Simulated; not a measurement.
## Energy of C along an even scaling of the cell

System: C (Fm-3m, 1 atom in the cell).
Method: DFT, PBEsol, plane waves (420 eV) with PAW, scalar-relativistic, no spin polarisation.

The 5 runs differ only in the geometry, by an even scaling of the cell at fixed fractional positions.

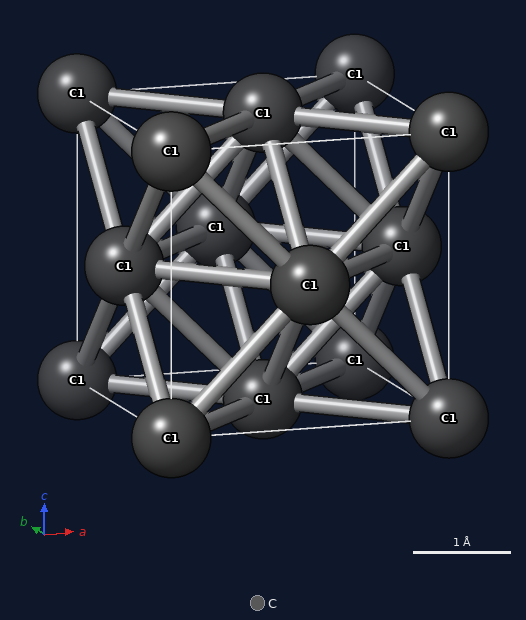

Figure 1. The structure of run 3 (ball-and-stick view of the cell 4 times as large as that of the calculation, set on its symmetry axes, seen slightly off an axis; atoms are numbered from 1 in the order of the input).

### Input of run 3
```yaml
crystal:
  lattice:
    - [0.0, 1.5180457172, 1.5180457172]
    - [1.5180457172, 0.0, 1.5180457172]
    - [1.5180457172, 1.5180457172, 0.0]
  atoms:
    - { symbol: C, position: [0.0, 0.0, 0.0] }
hamiltonian:
  xc: pbesol
  pseudopotentials:
    kind: paw
    paw:
      C: "pseudopotentials/C.paw"
basis:
  ecutwfc: 420
  fft_grid_basis: typed
kpoints:
  mp_grid: { grid: [20, 20, 20], shift: [0, 0, 0] }
magnetization:
  spin_polarized: false
scf:
  occupations: { method: fermi_dirac, width: 0.1 }
  lower_state_search: "off"
output:
  stress: true
```

Run 2 differs from it as follows:
```diff
-    - [0.0, 1.5180457172, 1.5180457172]
-    - [1.5180457172, 0.0, 1.5180457172]
-    - [1.5180457172, 1.5180457172, 0.0]
+    - [0.0, 1.4764343023, 1.4764343023]
+    - [1.4764343023, 0.0, 1.4764343023]
+    - [1.4764343023, 1.4764343023, 0.0]
```

### Results, with one run withheld

| run | volume per atom (Å³) | free energy per atom, from the lowest run given (meV) | pressure (GPa) |
| --- | --- | --- | --- |
| 1 | 6.157 | 64.90 | 27.34 |
| 2 | 6.437 | ? | ? |
| 3 | 6.997 | 0.00 | −0.08 |
| 4 | 7.556 | 21.72 | −11.67 |
| 5 | 7.836 | 46.05 | −16.04 |

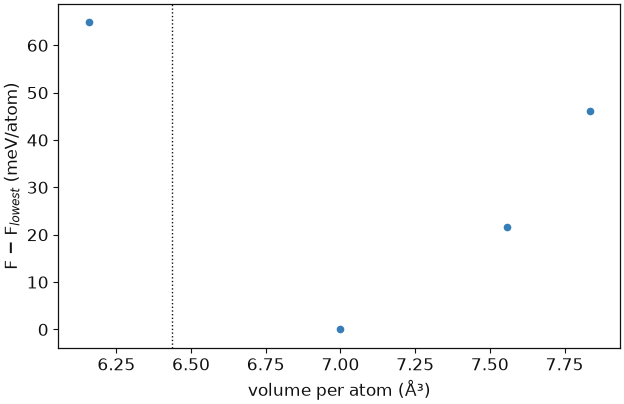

Figure 2. Free energy per atom of the runs given; the dotted line marks run 2.

Estimate the energy of run 2 from the others.

A quadratic polynomial in V^(−2/3) (the Birch–Murnaghan form), fitted to the 4 runs given, misses them by at most 0.21 meV per atom. With x = V^(−2/3) − 0.27105 Å⁻², it reads F = 0.66526 − 592.63 x + 1.1283e+05 x² (meV per atom). At run 2 it gives 26.34 meV per atom, and the run itself gives 26.94. The slope of the fit gives a pressure −dF/dV of 16.57 GPa there, and the run prints 16.46 GPa. The two needn't agree exactly: the fit is approximate, and the printed stress carries an error of its own. The fit has its minimum at 6.985 Å³ per atom, where V d²F/dV² gives 172 GPa: the bulk modulus at this level, since symmetry fixes the shape and the positions.

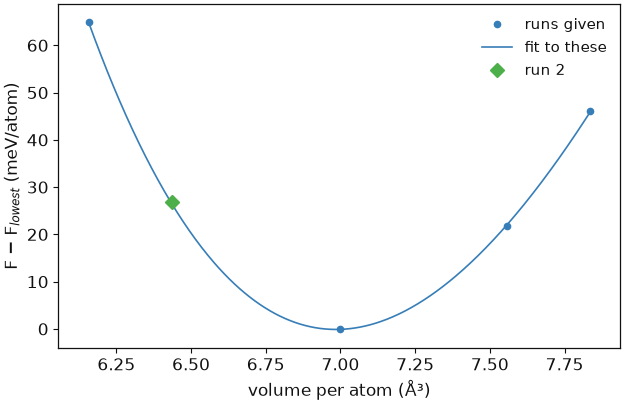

Figure 3. The fit and the withheld run.

### Output, shortened to warnings, some set-up lines, iterations and results (run 2)
```
Warning: [file] the record states the generating functional pbe (its physics header spells it `PBE`), which answers neither for hamiltonian.xc's functional nor for the pbesol family's — results may be inconsistent (PPs are generated against a specific XC)
Basis set: ecut = 420 eV, 137 PW (Γ)
Symmetry: 48 space group operations
k-points: 256 of 8000
Initial density: superposition of atomic densities (neutral atoms: chi_scale 0, normalization atom), corrected by the library's trained network
[...]
SCF iter   1: F=—  HF=-242.200444 eV  |F-HF|=—  |Δ(HF+E_count)|=         —  Δρ=7.01e-3  dr2=1.70e-3  ethr=1.77e-3  ⟨swp⟩=4.8  Hψ=11866  notcnv=0
SCF iter   2: F=—  HF=-242.199773 eV  |F-HF|=—  |Δ(HF+E_count)|=   6.71e-4  Δρ=3.09e-3  dr2=3.25e-4  ethr=4.25e-5  ⟨swp⟩=1.0  Hψ=3584  notcnv=0
SCF iter   3: F=—  HF=-242.199699 eV  |F-HF|=—  |Δ(HF+E_count)|=   7.41e-5  Δρ=3.80e-4  dr2=5.17e-6  ethr=8.13e-6  ⟨swp⟩=2.1  Hψ=1999  notcnv=0
SCF iter   4: F=—  HF=-242.199698 eV  |F-HF|=—  |Δ(HF+E_count)|=   1.34e-6  Δρ=6.57e-5  dr2=1.55e-7  ethr=1.29e-7  ⟨swp⟩=2.2  Hψ=2000  notcnv=0
SCF iter   5: F=-242.199698 eV  HF=-242.199698 eV  |F-HF|=2.76e-9  |Δ(HF+E_count)|=   3.90e-8  Δρ=1.29e-5  dr2=6.27e-9  ethr=3.89e-9  ⟨swp⟩=2.0  Hψ=1964  notcnv=0
SCF iter   6: F=-242.199698 eV  HF=-242.199698 eV  |F-HF|=2.92e-11  |Δ(HF+E_count)|=   2.01e-9  Δρ=1.26e-6  dr2=6.13e-11  ethr=1.57e-10  ⟨swp⟩=1.0  Hψ=4256  notcnv=0
SCF 1 converged in 6 iterations: F = -242.199698 eV  dr2 = 6.13e-11
SCF converged after 6 iterations
Free energy (F): -242.199698 eV
Harris-Foulkes:  -242.199698 eV  (|F-HF|=2.92e-11)
Internal energy: -242.186807 eV  (E = F + TS)
E sigma→0 (E₀):  -242.193252 eV
Entropy (-TS):   -0.012890 eV (-12.890 meV/atom)
Fermi energy:    12.581896 eV
--- Per-component energies (eV) ---
  E_band       = 18.974594
  E_kinetic    = 79.934104
  E_local      = -36.323571  (includes V_loc(G=0)·N_el)
  E_nonlocal   = 28.661919
  E_hartree    = 4.484260
  E_xc         = -46.747776
  E_vxc        = -58.053116  (∫ρ·V_xc dr)
  E_paw        = -93.352433  (= ΣΔE_a)
  E_vpaw       = -4.213296  (= ΣTr[D̂ρ^β])
  E_aug_tail   = 0.000002  (compensation charges beyond the density's cutoff)
  E_ewald      = -178.864412
  E_core_change = 0.021101  (= ΣΔE_core)
  E_smearing   = -0.012890  (= −TS)
  E_closure    = 0.000000  (closes the sum)
  Σ components = -242.199698   (vs F -242.199698, Δ=0.00e0)
--- Stress (GPa, compression-positive) ---
       16.459668       0.000000       0.000000
        0.000000      16.459668       0.000000
        0.000000       0.000000      16.459668
  P = ⅓ Tr σ = 16.4597 GPa (164.597 kbar)
```

The program warns: the PAW datasets were made with another functional.

Time and hardware: 5 timed runs behind this (PBEsol equation of state) needed 0.46 to 0.55 s of wall time each (median 0.47 s), on 2 threads (processor not recorded). The program was a development build.
